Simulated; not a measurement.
**Run report: MoS$_{2}$, molecular dynamics (part 2 of 2)**

Continued. System: MoS$_{2}$ (R-3m, 3 atoms in the cell). Method: DFT, PBEsol, plane waves, PAW, no spin polarisation; cutoff 420 eV, 6×6×6 k-mesh, Fermi–Dirac smearing of 0.039 eV. The structure was built on a prototype by a generator. The geometry comes from this level: r2scan-rvv10. It belongs to a series of runs on one base structure; here: nve at 450 K.

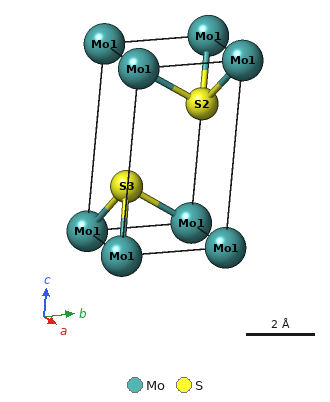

The geometry at step 16 of the log (ball-and-stick view of the reduced cell, seen slightly off an axis; atoms are numbered from 1 in the order of the input).

File md.tsv
```
# step	time_fs	lagrangian_ev	e_kin_ev	conserved_ev	temperature_k	n_scf	instantaneous_pressure_gpa	pulay_correction_pressure_gpa	volume_ang3	basis_selection	selection_volumetric_strain	selection_max_deviatoric_strain	pulay_correction_read	pulay_correction_kernel_widenings	a_ang	b_ang	c_ang	alpha_deg	beta_deg	gamma_deg	quantum_kinetic_energy_ev	gyration_radius_ang	target_temperature_k	e_deformation_potential
0	0.000000	-6.6693644790e3	1.1633399904e-1	-6.6692481450e3	450.0000	8	nan	nan	nan	nan	nan	nan	nan	nan	nan	nan	nan	nan	nan	nan	nan	nan	nan	0.0000000000e0
1	3.000000	-6.6693580284e3	1.0999382117e-1	-6.6692480346e3	425.4751	6	nan	nan	nan	nan	nan	nan	nan	nan	nan	nan	nan	nan	nan	nan	nan	nan	nan	0.0000000000e0
2	6.000000	-6.6693439867e3	9.6124742558e-2	-6.6692478620e3	371.8271	6	nan	nan	nan	nan	nan	nan	nan	nan	nan	nan	nan	nan	nan	nan	nan	nan	nan	0.0000000000e0
3	9.000000	-6.6693249321e3	7.7272272855e-2	-6.6692476598e3	298.9025	6	nan	nan	nan	nan	nan	nan	nan	nan	nan	nan	nan	nan	nan	nan	nan	nan	nan	0.0000000000e0
4	12.000000	-6.6693039475e3	5.6486026849e-2	-6.6692474615e3	218.4977	6	nan	nan	nan	nan	nan	nan	nan	nan	nan	nan	nan	nan	nan	nan	nan	nan	nan	0.0000000000e0
5	15.000000	-6.6692841032e3	3.6810502635e-2	-6.6692472927e3	142.3894	4	nan	nan	nan	nan	nan	nan	nan	nan	nan	nan	nan	nan	nan	nan	nan	nan	nan	0.0000000000e0
6	18.000000	-6.6692680436e3	2.0874003702e-2	-6.6692471696e3	80.7443	3	nan	nan	nan	nan	nan	nan	nan	nan	nan	nan	nan	nan	nan	nan	nan	nan	nan	0.0000000000e0
7	21.000000	-6.6692577148e3	1.0613826539e-2	-6.6692471010e3	41.0561	3	nan	nan	nan	nan	nan	nan	nan	nan	nan	nan	nan	nan	nan	nan	nan	nan	nan	0.0000000000e0
8	24.000000	-6.6692542065e3	7.1155073429e-3	-6.6692470910e3	27.5240	3	nan	nan	nan	nan	nan	nan	nan	nan	nan	nan	nan	nan	nan	nan	nan	nan	nan	0.0000000000e0
9	27.000000	-6.6692576781e3	1.0538757943e-2	-6.6692471393e3	40.7657	2	nan	nan	nan	nan	nan	nan	nan	nan	nan	nan	nan	nan	nan	nan	nan	nan	nan	0.0000000000e0
10	30.000000	-6.6692673628e3	2.0121929287e-2	-6.6692472409e3	77.8351	6	nan	nan	nan	nan	nan	nan	nan	nan	nan	nan	nan	nan	nan	nan	nan	nan	nan	0.0000000000e0
11	33.000000	-6.6692816556e3	3.4270864042e-2	-6.6692473847e3	132.5656	3	nan	nan	nan	nan	nan	nan	nan	nan	nan	nan	nan	nan	nan	nan	nan	nan	nan	0.0000000000e0
12	36.000000	-6.6692982962e3	5.0742812015e-2	-6.6692475534e3	196.2820	3	nan	nan	nan	nan	nan	nan	nan	nan	nan	nan	nan	nan	nan	nan	nan	nan	nan	0.0000000000e0
13	39.000000	-6.6693146553e3	6.6931935696e-2	-6.6692477234e3	258.9043	3	nan	nan	nan	nan	nan	nan	nan	nan	nan	nan	nan	nan	nan	nan	nan	nan	nan	0.0000000000e0
14	42.000000	-6.6693281156e3	8.0248732372e-2	-6.6692478668e3	310.4160	3	nan	nan	nan	nan	nan	nan	nan	nan	nan	nan	nan	nan	nan	nan	nan	nan	nan	0.0000000000e0
15	45.000000	-6.6693365125e3	8.8556866049e-2	-6.6692479557e3	342.5533	3	nan	nan	nan	nan	nan	nan	nan	nan	nan	nan	nan	nan	nan	nan	nan	nan	nan	0.0000000000e0
16	48.000000	-6.6693385669e3	9.0598754571e-2	-6.6692479681e3	350.4516	3	nan	nan	nan	nan	nan	nan	nan	nan	nan	nan	nan	nan	nan	nan	nan	nan	nan	0.0000000000e0
17	51.000000	-6.6693342094e3	8.6312634050e-2	-6.6692478968e3	333.8722	3	nan	nan	nan	nan	nan	nan	nan	nan	nan	nan	nan	nan	nan	nan	nan	nan	nan	0.0000000000e0
18	54.000000	-6.6693246803e3	7.6925852253e-2	-6.6692477545e3	297.5625	3	nan	nan	nan	nan	nan	nan	nan	nan	nan	nan	nan	nan	nan	nan	nan	nan	nan	0.0000000000e0
19	57.000000	-6.6693123140e3	6.4739851094e-2	-6.6692475741e3	250.4249	3	nan	nan	nan	nan	nan	nan	nan	nan	nan	nan	nan	nan	nan	nan	nan	nan	nan	0.0000000000e0
20	60.000000	-6.6693000227e3	5.2623059008e-2	-6.6692473997e3	203.5551	6	nan	nan	nan	nan	nan	nan	nan	nan	nan	nan	nan	nan	nan	nan	nan	nan	nan	0.0000000000e0
21	63.000000	-6.6692906137e3	4.3340744621e-2	-6.6692472729e3	167.6495	4	nan	nan	nan	nan	nan	nan	nan	nan	nan	nan	nan	nan	nan	nan	nan	nan	nan	0.0000000000e0
22	66.000000	-6.6692861332e3	3.8911081498e-2	-6.6692472222e3	150.5148	3	nan	nan	nan	nan	nan	nan	nan	nan	nan	nan	nan	nan	nan	nan	nan	nan	nan	0.0000000000e0
23	69.000000	-6.6692874185e3	4.0162816417e-2	-6.6692472557e3	155.3567	3	nan	nan	nan	nan	nan	nan	nan	nan	nan	nan	nan	nan	nan	nan	nan	nan	nan	0.0000000000e0
24	72.000000	-6.6692939606e3	4.6599409366e-2	-6.6692473612e3	180.2546	3	nan	nan	nan	nan	nan	nan	nan	nan	nan	nan	nan	nan	nan	nan	nan	nan	nan	0.0000000000e0
25	75.000000	-6.6693040907e3	5.6580051860e-2	-6.6692475106e3	218.8614	3	nan	nan	nan	nan	nan	nan	nan	nan	nan	nan	nan	nan	nan	nan	nan	nan	nan	0.0000000000e0
26	78.000000	-6.6693154158e3	6.7747881398e-2	-6.6692476679e3	262.0605	3	nan	nan	nan	nan	nan	nan	nan	nan	nan	nan	nan	nan	nan	nan	nan	nan	nan	0.0000000000e0
27	81.000000	-6.6693253880e3	7.7591095207e-2	-6.6692477969e3	300.1358	3	nan	nan	nan	nan	nan	nan	nan	nan	nan	nan	nan	nan	nan	nan	nan	nan	nan	0.0000000000e0
28	84.000000	-6.6693318737e3	8.4003947163e-2	-6.6692478698e3	324.9418	3	nan	nan	nan	nan	nan	nan	nan	nan	nan	nan	nan	nan	nan	nan	nan	nan	nan	0.0000000000e0
29	87.000000	-6.6693335915e3	8.5716935970e-2	-6.6692478745e3	331.5679	3	nan	nan	nan	nan	nan	nan	nan	nan	nan	nan	nan	nan	nan	nan	nan	nan	nan	0.0000000000e0
30	90.000000	-6.6693303060e3	8.2487739803e-2	-6.6692478183e3	319.0768	6	nan	nan	nan	nan	nan	nan	nan	nan	nan	nan	nan	nan	nan	nan	nan	nan	nan	0.0000000000e0
```

Trajectory as extended XYZ (Å, eV, eV/Å), 20 of the 31 frames kept, from step=0 to step=30
```
3
Lattice="1.5965 0.9218 6.0772 -1.5965 0.9218 6.0772 0.0000 -1.8435 6.0772" Properties=species:S:1:pos:R:3:forces:R:3 step=0 time_fs=0.0 energy=-6669.36448 temperature=450.0
Mo    0.0000    0.0000    0.0000    0.0000   0.0000   0.0000
S     0.0000    0.0000    4.5110    0.0000   0.0000   0.0873
S     0.0000    0.0000   13.7207    0.0000   0.0000  -0.0873
3
Lattice="1.5965 0.9218 6.0772 -1.5965 0.9218 6.0772 0.0000 -1.8435 6.0772" Properties=species:S:1:pos:R:3:forces:R:3 step=2 time_fs=6.0 energy=-6669.34399 temperature=371.8
Mo   -0.0006    0.0030    0.0105   -0.0104  -0.0446  -0.5529
S     0.0165   -0.0071    4.4731   -0.1196   0.0388   0.6741
S    -0.0149   -0.0018   13.7271    0.1300   0.0058  -0.1211
3
Lattice="1.5965 0.9218 6.0772 -1.5965 0.9218 6.0772 0.0000 -1.8435 6.0772" Properties=species:S:1:pos:R:3:forces:R:3 step=3 time_fs=9.0 energy=-6669.32493 temperature=298.9
Mo   -0.0009    0.0044    0.0151   -0.0276  -0.0607  -0.7752
S     0.0244   -0.0106    4.4565   -0.1650   0.0507   0.9096
S    -0.0218   -0.0026   13.7299    0.1926   0.0100  -0.1343
3
Lattice="1.5965 0.9218 6.0772 -1.5965 0.9218 6.0772 0.0000 -1.8435 6.0772" Properties=species:S:1:pos:R:3:forces:R:3 step=5 time_fs=15.0 energy=-6669.28410 temperature=142.4
Mo   -0.0015    0.0071    0.0221   -0.0696  -0.0857  -1.0846
S     0.0387   -0.0170    4.4313   -0.2333   0.0653   1.2402
S    -0.0341   -0.0042   13.7342    0.3029   0.0204  -0.1556
3
Lattice="1.5965 0.9218 6.0772 -1.5965 0.9218 6.0772 0.0000 -1.8435 6.0772" Properties=species:S:1:pos:R:3:forces:R:3 step=6 time_fs=18.0 energy=-6669.26804 temperature=80.7
Mo   -0.0020    0.0083    0.0242   -0.0878  -0.0966  -1.1687
S     0.0449   -0.0200    4.4235   -0.2601   0.0711   1.3335
S    -0.0391   -0.0050   13.7358    0.3479   0.0255  -0.1647
3
Lattice="1.5965 0.9218 6.0772 -1.5965 0.9218 6.0772 0.0000 -1.8435 6.0772" Properties=species:S:1:pos:R:3:forces:R:3 step=8 time_fs=24.0 energy=-6669.25421 temperature=27.5
Mo   -0.0031    0.0105    0.0251   -0.1053  -0.1189  -1.1966
S     0.0552   -0.0253    4.4189   -0.3072   0.0858   1.3775
S    -0.0461   -0.0062   13.7375    0.4125   0.0332  -0.1809
3
Lattice="1.5965 0.9218 6.0772 -1.5965 0.9218 6.0772 0.0000 -1.8435 6.0772" Properties=species:S:1:pos:R:3:forces:R:3 step=9 time_fs=27.0 energy=-6669.25768 temperature=40.8
Mo   -0.0037    0.0115    0.0240   -0.1011  -0.1312  -1.1411
S     0.0592   -0.0276    4.4222   -0.3292   0.0963   1.3288
S    -0.0480   -0.0067   13.7377    0.4303   0.0349  -0.1877
3
Lattice="1.5965 0.9218 6.0772 -1.5965 0.9218 6.0772 0.0000 -1.8435 6.0772" Properties=species:S:1:pos:R:3:forces:R:3 step=11 time_fs=33.0 energy=-6669.28166 temperature=132.6
Mo   -0.0054    0.0130    0.0187   -0.0626  -0.1601  -0.8942
S     0.0643   -0.0314    4.4393   -0.3725   0.1264   1.0908
S    -0.0482   -0.0074   13.7365    0.4350   0.0337  -0.1967
3
Lattice="1.5965 0.9218 6.0772 -1.5965 0.9218 6.0772 0.0000 -1.8435 6.0772" Properties=species:S:1:pos:R:3:forces:R:3 step=13 time_fs=39.0 energy=-6669.31466 temperature=258.9
Mo   -0.0072    0.0139    0.0102    0.0143  -0.1976  -0.4784
S     0.0654   -0.0339    4.4682   -0.4131   0.1697   0.6740
S    -0.0437   -0.0077   13.7331    0.3988   0.0279  -0.1956
3
Lattice="1.5965 0.9218 6.0772 -1.5965 0.9218 6.0772 0.0000 -1.8435 6.0772" Properties=species:S:1:pos:R:3:forces:R:3 step=14 time_fs=42.0 energy=-6669.32812 temperature=310.4
Mo   -0.0082    0.0141    0.0051    0.0636  -0.2195  -0.2186
S     0.0643   -0.0344    4.4856   -0.4300   0.1950   0.4077
S    -0.0398   -0.0078   13.7307    0.3663   0.0246  -0.1891
3
Lattice="1.5965 0.9218 6.0772 -1.5965 0.9218 6.0772 0.0000 -1.8435 6.0772" Properties=species:S:1:pos:R:3:forces:R:3 step=16 time_fs=48.0 energy=-6669.33857 temperature=350.5
Mo   -0.0098    0.0139   -0.0052    0.1686  -0.2627   0.3560
S     0.0585   -0.0339    4.5231   -0.4456   0.2430  -0.1995
S    -0.0292   -0.0077   13.7242    0.2770   0.0197  -0.1565
3
Lattice="1.5965 0.9218 6.0772 -1.5965 0.9218 6.0772 0.0000 -1.8435 6.0772" Properties=species:S:1:pos:R:3:forces:R:3 step=17 time_fs=51.0 energy=-6669.33421 temperature=333.9
Mo   -0.0104    0.0135   -0.0100    0.2155  -0.2785   0.6404
S     0.0539   -0.0327    4.5414   -0.4381   0.2599  -0.5134
S    -0.0227   -0.0076   13.7203    0.2226   0.0185  -0.1269
3
Lattice="1.5965 0.9218 6.0772 -1.5965 0.9218 6.0772 0.0000 -1.8435 6.0772" Properties=species:S:1:pos:R:3:forces:R:3 step=19 time_fs=57.0 energy=-6669.31231 temperature=250.4
Mo   -0.0110    0.0118   -0.0177    0.2753  -0.2837   1.1104
S     0.0410   -0.0281    4.5731   -0.3762   0.2644  -1.0750
S    -0.0080   -0.0072   13.7116    0.1009   0.0192  -0.0355
3
Lattice="1.5965 0.9218 6.0772 -1.5965 0.9218 6.0772 0.0000 -1.8435 6.0772" Properties=species:S:1:pos:R:3:forces:R:3 step=21 time_fs=63.0 energy=-6669.29061 temperature=167.6
Mo   -0.0107    0.0091   -0.0214    0.2706  -0.2402   1.3397
S     0.0241   -0.0208    4.5933   -0.2387   0.2155  -1.4333
S     0.0078   -0.0066   13.7026   -0.0319   0.0247   0.0936
3
Lattice="1.5965 0.9218 6.0772 -1.5965 0.9218 6.0772 0.0000 -1.8435 6.0772" Properties=species:S:1:pos:R:3:forces:R:3 step=22 time_fs=66.0 energy=-6669.28613 temperature=150.5
Mo   -0.0101    0.0075   -0.0215    0.2455  -0.2002   1.3396
S     0.0146   -0.0161    4.5977   -0.1448   0.1710  -1.5048
S     0.0156   -0.0062   13.6983   -0.1007   0.0292   0.1652
3
Lattice="1.5965 0.9218 6.0772 -1.5965 0.9218 6.0772 0.0000 -1.8435 6.0772" Properties=species:S:1:pos:R:3:forces:R:3 step=24 time_fs=72.0 energy=-6669.29396 temperature=180.3
Mo   -0.0083    0.0036   -0.0181    0.1719  -0.0976   1.1107
S    -0.0053   -0.0057    4.5945    0.0657   0.0576  -1.4128
S     0.0303   -0.0051   13.6914   -0.2376   0.0400   0.3020
3
Lattice="1.5965 0.9218 6.0772 -1.5965 0.9218 6.0772 0.0000 -1.8435 6.0772" Properties=species:S:1:pos:R:3:forces:R:3 step=25 time_fs=75.0 energy=-6669.30409 temperature=218.9
Mo   -0.0072    0.0015   -0.0148    0.1343  -0.0425   0.8983
S    -0.0151   -0.0001    4.5870    0.1678  -0.0021  -1.2573
S     0.0367   -0.0044   13.6891   -0.3021   0.0447   0.3590
3
Lattice="1.5965 0.9218 6.0772 -1.5965 0.9218 6.0772 0.0000 -1.8435 6.0772" Properties=species:S:1:pos:R:3:forces:R:3 step=27 time_fs=81.0 energy=-6669.32539 temperature=300.1
Mo   -0.0046   -0.0027   -0.0060    0.0759   0.0582   0.3504
S    -0.0332    0.0108    4.5623    0.3347  -0.1055  -0.7827
S     0.0470   -0.0027   13.6874   -0.4106   0.0474   0.4323
3
Lattice="1.5965 0.9218 6.0772 -1.5965 0.9218 6.0772 0.0000 -1.8435 6.0772" Properties=species:S:1:pos:R:3:forces:R:3 step=28 time_fs=84.0 energy=-6669.33187 temperature=324.9
Mo   -0.0032   -0.0048   -0.0011    0.0568   0.0994   0.0521
S    -0.0410    0.0159    4.5465    0.3926  -0.1436  -0.4960
S     0.0506   -0.0016   13.6883   -0.4494   0.0442   0.4439
3
Lattice="1.5965 0.9218 6.0772 -1.5965 0.9218 6.0772 0.0000 -1.8435 6.0772" Properties=species:S:1:pos:R:3:forces:R:3 step=30 time_fs=90.0 energy=-6669.33031 temperature=319.1
Mo   -0.0003   -0.0086    0.0088    0.0328   0.1571  -0.4977
S    -0.0532    0.0249    4.5116    0.4557  -0.1875   0.0857
S     0.0540    0.0008   13.6937   -0.4885   0.0304   0.4121
```

The run was set up as follows.

Input file
```yaml
crystal:
  lattice:
    - [1.5965300421, 0.9217570496, 6.0772315024]
    - [-1.5965300421, 0.9217570496, 6.0772315024]
    - [0.0, -1.8435140992, 6.0772315024]
  atoms:
    - { symbol: Mo, position: [0.0, 0.0, 0.0] }
    - { symbol: S, position: [0.2474267352, 0.2474267352, 0.2474267352] }
    - { symbol: S, position: [0.7525732648, 0.7525732648, 0.7525732648] }
kpoints:
  mp_grid: { grid: [6, 6, 6] }
hamiltonian:
  xc: pbesol
scf:
  occupations: { method: fermi_dirac, width: 0.039 }
md:
  ensemble: nve
  temperature: 450
  timestep: 3.0
  n_steps: 30
  initial_velocities: maxwell_boltzmann
  seed: 9480
```

Launch command:
```bash
dft run input.yaml --threads 4 --pin off --max-ram 3686MiB --backend cpu --events-out ev --progress --plain --runs-dir out
```

Results in brief

| quantity | value |
| --- | --- |
| outcome | finished |
| mean temperature over the second half | 262 K |
| trajectory | 30 steps, 90 fs |
| ensemble | nve |
| temperature in the input | 450 K |
| time step | 3.0 fs |
| space group of the start (tolerance 0.01 Å) | R-3m (166) |
| electrons treated | 26 |
| potential energy (free energy of the electrons) (last step) | −6669.3303 eV |
| Fermi energy (last step) | 10.826 eV |
| largest force (length of the vector) (last step) | 0.640 eV/Å |
| hardware | 4 threads of Arm Neoverse V2, 24 GiB of memory available, shared host |
| wall time | 35 s (CPU time 2.2 min) |
| peak memory | 0.48 GiB |

So short a trajectory is not equilibrated.
